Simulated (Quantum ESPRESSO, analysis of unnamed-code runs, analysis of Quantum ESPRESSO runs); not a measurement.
# Reproducing a measured local vibrational mode: Al-H pair in Si (Quantum ESPRESSO)

How near does this set-up come to the measured local vibrational mode? Subject: Al-H pair in Si. Set-up: PBE, PseudoDojo 0.4.1 SR PBE standard, 32-site cell, PBE lattice, k: the single point 1/4 1/4 1/4. The model is a cell of 32 host atoms with Al put on another atom's site and H put in between. The frequencies come from force constants among the defect atom and its neighbours, with the masses of the isotopes named. Other potentials or another program check that the number doesn't hang on one set of files.

**The experiment.** Si-H stretch, 1H: 2201 cm⁻¹, by IR absorption (quoted in “Local vibrational modes of impurities in silicon”, 2008, M.D. McCluskey, quoting earlier work (1987)). The runs below try to reproduce this.

Method: Quantum ESPRESSO plane-wave DFT, PBE, PseudoDojo 0.4.1 SR PBE standard potentials; relaxation of all atoms of a defect supercell, in Quantum ESPRESSO 7.5.

## 1. Starting point

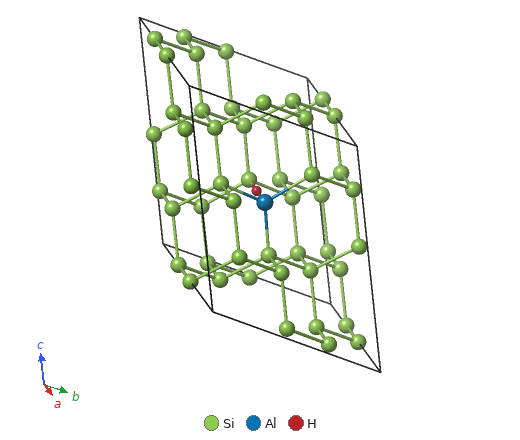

Start, viewed slightly off an axis; silicon green, aluminium blue, hydrogen red. Some periodic images of atoms are drawn too.

The cell holds 33 atoms: 31 Si, 1 Al and 1 H. Cell: a = 9.472 Å, b = 9.472 Å, c = 9.472 Å, α = 109.5°, β = 109.5°, γ = 109.5°. It derives from Si (space group Fd-3m). Nearest the centre at fractional (0.441, 0.500, 0.500): H33 at 0.56 Å, Al11 at 1.01 Å, Si23 at 2.07 Å, Si26 at 2.59 Å, Si27 at 2.60 Å, Si32 at 2.62 Å, Si7 at 3.43 Å, Si8 at 3.44 Å.

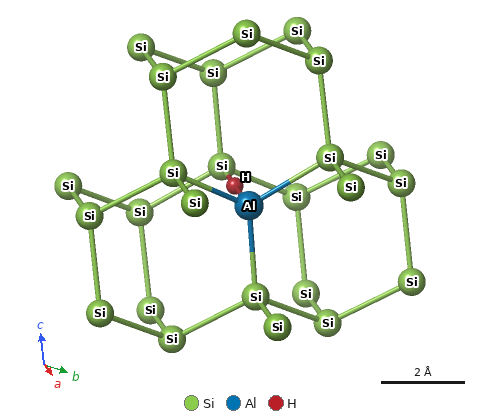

The atoms within 5 Å of the centre.

The host's primitive cell comes from a first run (Quantum ESPRESSO plane-wave DFT, PBE, PseudoDojo 0.4.1 SR PBE standard potentials; relaxation of cell and atoms of a defect-free cell): vectors of 3.867, 3.867 and 3.867 Å. That is 20.45 Å³ an atom, 2.1 % over the diffraction cell's volume. The supercell is built on it.

## 2. Relaxation, charge 0

Every later number rests on the structure around the defect, so the atoms are relaxed at the host's lattice first.

The input, pw.in:

```
&CONTROL
  calculation = 'relax'
  prefix = 'pwscf'
  outdir = './tmp'
  pseudo_dir = './pseudo'
  tprnfor = .true.
  disk_io = 'low'
  nstep = 70
  forc_conv_thr = 0.00039
  etot_conv_thr = 0.0001
/
&SYSTEM
  ibrav = 0
  nat = 33
  ntyp = 3
  ecutwfc = 72
  nbnd = 68
  occupations = 'smearing'
  smearing = 'fd'
  degauss = 0.00073499
  nosym = .true.
/
&ELECTRONS
  conv_thr = 3d-08
  electron_maxstep = 100
  mixing_beta = 0.5
/
&IONS
  ion_dynamics = 'bfgs'
/
ATOMIC_SPECIES
Si    28.0850 Si.upf
Al    26.9815 Al.upf
H      1.0080 H.upf
CELL_PARAMETERS angstrom
  -5.4688519894    5.4688519894    5.4688519894
   5.4688519894   -5.4688519894    5.4688519894
   5.4688519894    5.4688519894   -5.4688519894
ATOMIC_POSITIONS crystal
Si     0.0001109739   -0.0012307394    0.5013528087
Si    -0.0018779306    0.2475560598    0.2482532811
Si     0.0010851000    0.4994471384    0.0017918794
Si     0.0017850566    0.7494443095    0.7497246025
Si     0.2481268795    0.0001486490    0.2483897122
Si     0.2479161447    0.2502748906   -0.0007504799
Si     0.2480554164    0.4976755477    0.7480184733
Si     0.2486172021    0.7500502120    0.4979143314
Si     0.4980448129   -0.0017066517   -0.0000218247
Si     0.5002144428    0.2485924505    0.7480570389
Al     0.5460875187    0.4975574801    0.4980450443
Si     0.5002970855    0.7481046998    0.2502955582
Si     0.7505188279   -0.0010627413    0.7514693767
Si     0.7518791627    0.2494832028    0.4999866508
Si     0.7514329483    0.5001335797    0.2488526980
Si     0.7510089275    0.7485281668   -0.0007089771
Si     0.0022604831    0.0000988325    0.2511119200
Si     0.0008934075    0.2491458386   -0.0015431071
Si     0.0015838058    0.4993440147    0.7512696495
Si     0.0008092659    0.7499910734    0.5022338663
Si     0.2488220786    0.0011581790   -0.0009119729
Si     0.2489381920    0.2481058675    0.7475813209
Si     0.2234484937    0.4996052357    0.5018996261
Si     0.2489018671    0.7477253604    0.2498794240
Si     0.5015788191    0.0010807170    0.7492370109
Si     0.4984987240    0.2506922374    0.5007814835
Si     0.5012502870    0.4992259547    0.2514532418
Si     0.5008817134    0.7483856172    0.0001860223
Si     0.7481809497   -0.0003374484    0.4978807407
Si     0.7523621701    0.2502720357    0.2509381940
Si     0.7508006943    0.4991127760    0.0015702259
Si     0.7508784850    0.7524858351    0.7515909363
H      0.3817447966    0.4974701923    0.4991981874
K_POINTS crystal
1
0.25 0.25 0.25 1.0
```

Started as:

```
OMP_NUM_THREADS=1 mpirun -n 4 pw.x -in pw.in > pw.out
```

Log:

```text
This program is part of the open-source Quantum ESPRESSO suite
     for quantum simulation of materials; please cite
         "P. Giannozzi et al., J. Phys.:Condens. Matter 21 395502 (2009);
         "P. Giannozzi et al., J. Phys.:Condens. Matter 29 465901 (2017);
         "P. Giannozzi et al., J. Chem. Phys. 152 154105 (2020);
          URL
     in publications or presentations arising from this work. More details at

     Subspace diagonalization in iterative solution of the eigenvalue problem:
     a serial algorithm will be used

     --------------------
     sticks:   dense  smooth     PW     G-vecs:    dense   smooth      PW
     Min        1731    1731    457                91167    91167   12474
     Max        1733    1733    458                91168    91168   12477
     Sum        6929    6929   1829               364671   364671   49901

     Using Slab Decomposition

     bravais-lattice index     =            0
     lattice parameter (alat)  =      17.9001  a.u.
     unit-cell volume          =    4415.1463 (a.u.)^3
     number of atoms/cell      =           33
     number of atomic types    =            3
     number of electrons       =       128.00
     number of Kohn-Sham states=           68
     kinetic-energy cutoff     =      72.0000  Ry
     charge density cutoff     =     288.0000  Ry
     scf convergence threshold =      3.0E-08
     mixing beta               =       0.5000
     number of iterations used =            8  plain     mixing
     energy convergence thresh.=      1.0E-04
     force convergence thresh. =      3.9E-04
     Exchange-correlation= PBE
                           (   1   4   3   4   0   0   0)
     nstep                     =           70

     celldm(1)=  17.900109  celldm(2)=   0.000000  celldm(3)=   0.000000
     celldm(4)=   0.000000  celldm(5)=   0.000000  celldm(6)=   0.000000

     crystal axes: (cart. coord. in units of alat)
               a(1) = (  -0.577350   0.577350   0.577350 )
               a(2) = (   0.577350  -0.577350   0.577350 )
               a(3) = (   0.577350   0.577350  -0.577350 )

     reciprocal axes: (cart. coord. in units 2 pi/alat)
               b(1) = ( -0.000000  0.866025  0.866025 )
               b(2) = (  0.866025 -0.000000  0.866025 )
               b(3) = (  0.866025  0.866025  0.000000 )

     PseudoPot. # 1 for Si read from file:
     Si.upf
     Pseudo is Norm-conserving + core correction, Zval =  4.0
     Generated using ONCVPSP code by D. R. Hamann
     Using radial grid of 1510 points,  6 beta functions with:
                l(1) =   0
                l(2) =   0
                l(3) =   1
                l(4) =   1
                l(5) =   2
                l(6) =   2

     PseudoPot. # 2 for Al read from file:
     Al.upf
     Pseudo is Norm-conserving + core correction, Zval =  3.0
     Generated using ONCVPSP code by D. R. Hamann
     Using radial grid of 1876 points,  6 beta functions with:
                l(1) =   0
                l(2) =   0
                l(3) =   1
                l(4) =   1
                l(5) =   2
                l(6) =   2

     PseudoPot. # 3 for H  read from file:
     H.upf
     Pseudo is Norm-conserving, Zval =  1.0
     Generated using ONCVPSP code by D. R. Hamann
     Using radial grid of 1166 points,  3 beta functions with:
                l(1) =   0
                l(2) =   0
                l(3) =   1

     atomic species   valence    mass     pseudopotential
     Si                4.00    28.08500     Si( 1.00)
     Al                3.00    26.98150     Al( 1.00)
     H                 1.00     1.00800     H ( 1.00)

     No symmetry found

   Cartesian axes

     site n.     atom                  positions (alat units)
         1        Si     tau(   1) = (   0.2886815   0.2902308  -0.2901027  )
         2        Si     tau(   2) = (   0.2873399  -0.0006817  -0.0014868  )
         3        Si     tau(   3) = (   0.2887640  -0.2866949   0.2879479  )
         4        Si     tau(   4) = (   0.8645150   0.0011924   0.0008688  )
         5        Si     tau(   5) = (   0.0002376   0.2865782  -0.0000659  )
         6        Si     tau(   6) = (   0.0009285  -0.0017951   0.2880640  )
         7        Si     tau(   7) = (   0.5759869   0.2877504  -0.0013207  )
         8        Si     tau(   8) = (   0.5769735  -0.0020315   0.2891099  )
         9        Si     tau(   9) = (  -0.2885442   0.2885190   0.2865736  )
        10        Si     tau(  10) = (   0.2866169   0.5771650   0.0004329  )
        11        Al     tau(  11) = (   0.2595276   0.3155653   0.3150023  )
        12        Si     tau(  12) = (   0.2875800   0.0014364   0.5762569  )
        13        Si     tau(  13) = (  -0.0000648   0.8677869  -0.0011624  )
        14        Si     tau(  14) = (  -0.0013910   0.5787259   0.2894694  )
        15        Si     tau(  15) = (  -0.0014126   0.2887629   0.5789171  )
        16        Si     tau(  16) = (  -0.0018416   0.0010229   0.8661675  )
        17        Si     tau(  17) = (   0.1437315   0.1462276  -0.1436174  )
[...]
25        Si     tau(  25) = (   0.1436095   0.7215349  -0.1423616  )
        26        Si     tau(  26) = (   0.1460552   0.4321975   0.1434193  )
        27        Si     tau(  27) = (   0.1440078   0.1463453   0.4324486  )
        28        Si     tau(  28) = (   0.1430038  -0.1427890   0.7211574  )
        29        Si     tau(  29) = (  -0.1447057   0.7196089   0.1443161  )
        30        Si     tau(  30) = (  -0.1450026   0.4347611   0.4339919  )
        31        Si     tau(  31) = (  -0.1444055   0.1462187   0.7207313  )
        32        Si     tau(  32) = (   0.4348592   0.4330032   0.4340366  )
        33        H      tau(  33) = (   0.3550263   0.2213981   0.2194028  )

     number of k points=     1  Fermi-Dirac smearing, width (Ry)=  0.0007
                       cart. coord. in units 2pi/alat
        k(    1) = (   0.4330127   0.4330127   0.4330127), wk =   2.0000000

     Dense  grid:   364671 G-vectors     FFT dimensions: ( 100, 100, 100)

     Initial potential from superposition of free atoms

     starting charge     127.9785, renormalised to     128.0000
     Starting wfcs are  129 randomized atomic wfcs

     Self-consistent Calculation

     iteration #  1     ecut=    72.00 Ry     beta= 0.50
     Davidson diagonalization with overlap
     ethr =  1.00E-02,  avg # of iterations =  3.0

     Threshold (ethr) on eigenvalues was too large:
     Diagonalizing with lowered threshold

     Davidson diagonalization with overlap
     ethr =  6.91E-04,  avg # of iterations =  2.0

[...]
NEW-OLD atomic charge density approx. for the potential

     Self-consistent Calculation

[... 123 further cycles ...]
     iteration #  7     ecut=    72.00 Ry     beta= 0.50
     Davidson diagonalization with overlap
     ethr =  2.39E-12,  avg # of iterations =  1.0

     total energy              =    -267.87018250 Ry
     estimated scf accuracy    <          1.5E-09 Ry

     iteration #  8     ecut=    72.00 Ry     beta= 0.50
     Davidson diagonalization with overlap
     ethr =  1.18E-12,  avg # of iterations =  3.0

     End of self-consistent calculation

          k = 0.4330 0.4330 0.4330 ( 45628 PWs)   bands (ev):

    -5.1725  -5.0646  -5.0642  -4.8777  -3.5221  -3.2305  -3.2303  -3.1893
    -3.1890  -3.1758  -3.1751  -3.1746  -3.1713  -3.0673  -3.0667  -2.4923
    -0.7150  -0.3909  -0.3903  -0.3855  -0.3548  -0.3542  -0.3369  -0.3366
    -0.3357  -0.1236  -0.1233   0.1877   1.8007   2.1213   2.1215   2.1586
     2.2791   2.4304   2.4307   2.4714   2.5231   2.5357   2.5359   2.5620
     2.5621   2.7743   2.8304   2.8306   3.6743   3.7273   3.7278   3.7822
     3.7992   3.7997   3.8062   3.8783   3.8788   3.9183   4.2354   4.2358
     5.1491   5.1960   5.1965   5.2352   5.2360   5.2509   5.6135   5.6143
     7.2251   7.4047   7.4435   7.4437

     the Fermi energy is     5.9416 ev

!    total energy              =    -267.87018250 Ry
     estimated scf accuracy    <          5.9E-11 Ry
     smearing contrib. (-TS)   =      -0.00000000 Ry
     internal energy E=F+TS    =    -267.87018250 Ry

     The total energy is F=E-TS. E is the sum of the following terms:
     one-electron contribution =      75.35880350 Ry
     hartree contribution      =      18.87231747 Ry
     xc contribution           =     -98.74121168 Ry
     ewald contribution        =    -263.36009178 Ry

     convergence has been achieved in   8 iterations

     Forces acting on atoms (cartesian axes, Ry/au):

[...]
Total force =     0.001764     Total SCF correction =     0.000013
     Energy error            =      8.0E-06 Ry
     Gradient error          =      5.4E-04 Ry/Bohr

     number of scf cycles    =  17
     number of bfgs steps    =  16

     energy             old  =    -267.8701744945 Ry
     energy             new  =    -267.8701825002 Ry

     CASE: energy            _new < energy            _old

     new trust radius        =       0.0025865913 bohr
     new conv_thr            =       0.0000000003 Ry

ATOMIC_POSITIONS (crystal)
[...]
NEW-OLD atomic charge density approx. for the potential

     Self-consistent Calculation

     iteration #  1     ecut=    72.00 Ry     beta= 0.50
     Davidson diagonalization with overlap
     ethr =  1.00E-06,  avg # of iterations =  2.0

     Threshold (ethr) on eigenvalues was too large:
     Diagonalizing with lowered threshold

     Davidson diagonalization with overlap
     ethr =  6.00E-10,  avg # of iterations =  8.0

     total energy              =    -267.87018661 Ry
     estimated scf accuracy    <       0.00000127 Ry

     iteration #  2     ecut=    72.00 Ry     beta= 0.50
     Davidson diagonalization with overlap
     ethr =  9.90E-10,  avg # of iterations =  2.0

     total energy              =    -267.87018668 Ry
     estimated scf accuracy    <       0.00000025 Ry

     iteration #  3     ecut=    72.00 Ry     beta= 0.50
     Davidson diagonalization with overlap
     ethr =  1.97E-10,  avg # of iterations =  2.0

     total energy              =    -267.87018671 Ry
     estimated scf accuracy    <       0.00000006 Ry

     iteration #  4     ecut=    72.00 Ry     beta= 0.50
     Davidson diagonalization with overlap
     ethr =  4.51E-11,  avg # of iterations =  2.0

     total energy              =    -267.87018672 Ry
     estimated scf accuracy    <          4.1E-09 Ry

     iteration #  5     ecut=    72.00 Ry     beta= 0.50
     Davidson diagonalization with overlap
     ethr =  3.23E-12,  avg # of iterations =  5.0

     total energy              =    -267.87018672 Ry
     estimated scf accuracy    <          4.0E-09 Ry

     iteration #  6     ecut=    72.00 Ry     beta= 0.50
     Davidson diagonalization with overlap
     ethr =  3.14E-12,  avg # of iterations =  3.0

     total energy              =    -267.87018672 Ry
     estimated scf accuracy    <          3.4E-10 Ry

     iteration #  7     ecut=    72.00 Ry     beta= 0.50
     Davidson diagonalization with overlap
     ethr =  2.64E-13,  avg # of iterations =  4.0

     total energy              =    -267.87018672 Ry
     estimated scf accuracy    <          6.8E-10 Ry

     iteration #  8     ecut=    72.00 Ry     beta= 0.50
     Davidson diagonalization with overlap
     ethr =  2.64E-13,  avg # of iterations =  3.0

     End of self-consistent calculation

          k = 0.4330 0.4330 0.4330 ( 45628 PWs)   bands (ev):

    -5.1726  -5.0647  -5.0643  -4.8773  -3.5215  -3.2311  -3.2309  -3.1896
    -3.1893  -3.1757  -3.1746  -3.1743  -3.1714  -3.0668  -3.0664  -2.4923
    -0.7151  -0.3906  -0.3904  -0.3858  -0.3546  -0.3545  -0.3368  -0.3367
    -0.3359  -0.1236  -0.1233   0.1886   1.8006   2.1214   2.1216   2.1586
     2.2792   2.4303   2.4305   2.4713   2.5232   2.5356   2.5359   2.5622
     2.5624   2.7745   2.8303   2.8304   3.6741   3.7271   3.7275   3.7819
     3.7993   3.7997   3.8063   3.8788   3.8791   3.9183   4.2357   4.2359
     5.1491   5.1959   5.1961   5.2354   5.2359   5.2507   5.6138   5.6140
     7.2247   7.4044   7.4433   7.4435

     the Fermi energy is     5.9415 ev

!    total energy              =    -267.87018672 Ry
     estimated scf accuracy    <          7.0E-12 Ry
     smearing contrib. (-TS)   =      -0.00000000 Ry
     internal energy E=F+TS    =    -267.87018672 Ry

     The total energy is F=E-TS. E is the sum of the following terms:
     one-electron contribution =      75.35796710 Ry
     hartree contribution      =      18.87273831 Ry
     xc contribution           =     -98.74120893 Ry
     ewald contribution        =    -263.35968320 Ry

     convergence has been achieved in   8 iterations

     Forces acting on atoms (cartesian axes, Ry/au):

[...]
atom   26 type  1   force =    -0.00015144    0.00009316   -0.00004140
     atom   27 type  1   force =    -0.00006266   -0.00001101    0.00009336
     atom   28 type  1   force =    -0.00001210   -0.00010167    0.00003095
     atom   29 type  1   force =     0.00012283   -0.00007706    0.00021437
     atom   30 type  1   force =     0.00003570    0.00004674    0.00006296
     atom   31 type  1   force =     0.00009553    0.00019296   -0.00002608
     atom   32 type  1   force =     0.00007638    0.00010012    0.00010584
     atom   33 type  3   force =    -0.00008963    0.00003194   -0.00008145

     Total force =     0.001143     Total SCF correction =     0.000004
     Energy error            =      4.2E-06 Ry
     Gradient error          =      2.4E-04 Ry/Bohr

     bfgs converged in  18 scf cycles and  17 bfgs steps
     (criteria: energy <  1.0E-04 Ry, force <  3.9E-04 Ry/Bohr)

     End of BFGS Geometry Optimization

     Final energy             =    -267.8701867190 Ry

     File ./tmp/pwscf.bfgs deleted, as requested
Begin final coordinates

ATOMIC_POSITIONS (crystal)
[...]
Si               0.5010874693        0.2351518030        0.4999055832
Si               0.5009629154        0.4993973039        0.2355779928
Si               0.5018769557        0.7517317245       -0.0000245379
Si               0.7524306156       -0.0027392551        0.4998807703
Si               0.7457142324        0.2477727593        0.2482927754
Si               0.7523571146        0.4993279678       -0.0021433674
Si               0.7652446554        0.7637207132        0.7642204816
H                0.3682786029        0.4972012218        0.4990316025
End final coordinates

=------------------------------------------------------------------------------=
   JOB DONE.
=------------------------------------------------------------------------------=
```

It took 6.4 min on 4 MPI ranks of Intel Xeon Platinum 8375C at 2.90GHz (Ice Lake), shared host; peak memory 1.2 GiB; 26 min of CPU time.

(Continued in part 2 of 2.)

[Logs are printed without paths, hosts, clocks, repeated set-up lines and the standing remarks that a program may print on its own settings, such as how far it seeks lower states.]

[Hosts, paths, dates, database ids (printed as entryN), source tags and the programs' standing remarks are cut or masked in the printed files.]

[For some hosts the program warned that the k-mesh of the response run may be too coarse for force constants and the static dielectric constant; such warnings are not shown here.]
